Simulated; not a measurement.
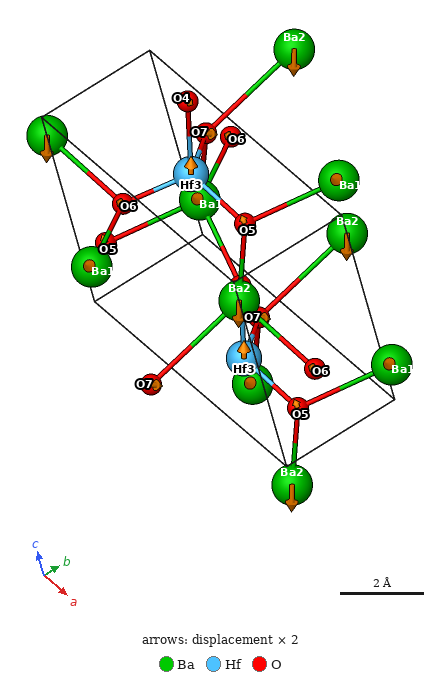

This is a relaxation of solid Ba2HfO4 (built on the Cu2HgI4-121 type type). The starting structure is drawn; orange arrows show the displacements (the part carried along by the change of the cell is left out), magnified 2 times.

The picture is a ball-and-stick view of the cell of the calculation, seen slightly off an axis.

Case: shaken.

Method: DFT, PBEsol, plane waves, PAW.

The input:
```yaml
crystal:
  lattice:
    - [-3.1039192508, 3.0502678621, 4.4162009518]
    - [3.1904006858, -3.0837378333, 4.4980977628]
    - [3.1652572305, 3.145075813, -4.4390525714]
  atoms:
    - { symbol: Ba, position: [0.2482078647, 0.7742729613, 0.4932319748] }
    - { symbol: Ba, position: [0.7578294866, 0.277039428, 0.5827376247] }
    - { symbol: Hf, position: [0.4974678435, 0.4805870205, -0.0371335853] }
    - { symbol: O, position: [0.5459226111, 0.5626989505, 0.3709245708] }
    - { symbol: O, position: [0.8146886195, 0.4319431672, -0.0043554487] }
    - { symbol: O, position: [0.2180244421, 0.1954970699, 0.6549852532] }
    - { symbol: O, position: [0.4198713383, 0.7791365943, 0.0065199473] }
kpoints:
  mp_grid: { grid: [4, 4, 4] }
hamiltonian:
  xc: pbesol
scf:
  occupations: { method: fermi_dirac, width: 0.05 }
relax:
  f_tol: 0.01
  cell: {}
  max_steps: 120
```

Launched with:
```bash
dft run input.yaml --threads 4 --pin off --max-ram 4608MiB --backend cpu --events-out ev --progress --plain --runs-dir out
```

> Which element moves most?

Barium: up to 0.38 Å, against 0.24 Å for hafnium.

> Describe the change and its energy.

The atom that moves furthest relative to the cell is Ba2 (0.38 Å roughly along [0 −1 −3]). By element the largest moves are Ba 0.38 Å, Hf 0.24 Å, O 0.18 Å. The drawn cell changes as follows: a 6.200 → 6.302 Å (+1.6 %), b unchanged at 6.318 Å, c 6.294 → 6.310 Å (+0.2 %), α 119.5° → 121.0°, β 120.5° → 121.0°, γ 89.2° → 88.2°; the volume changes by −0.4 %. Near-neighbour distances that change, for instance: Ba2–Hf3 3.290 → 3.841 Å, Ba2–O5 2.100 → 2.555 Å, Ba2–O7 2.945 → 2.556 Å, Ba1–O7 2.825 → 2.556 Å. Bond angles that change, for instance: O4–Hf3–O7 94.5° → 108.5°, O5–Ba1–O6 111.6° → 102.2°, O5–Hf3–O7 120.3° → 111.4°. Within 0.06 Å the space group is P1 at the start and I-42m at the end; at a tighter tolerance small leftover displacements or strains of the cell lower it. After 5 accepted moves (7 points after the start) the energy has fallen by 327 meV per atom. The largest force component goes from 6.2 to 0.0031 eV/Å. The pressure goes from 5.32 to −0.01 GPa. At 2 points the geometry stayed and the basis and grid were re-selected for the new cell (energy shift of less than 0.05 meV per atom at most each time).

Cost: the PBEsol relaxation behind this (7 atoms in its input) took 57 s (wall time) on 4 threads of Intel Xeon Platinum 8259CL (Skylake/Cascade Lake), with a peak memory of 0.69 GiB. The host was shared, so the time is rough. The program was a development build.
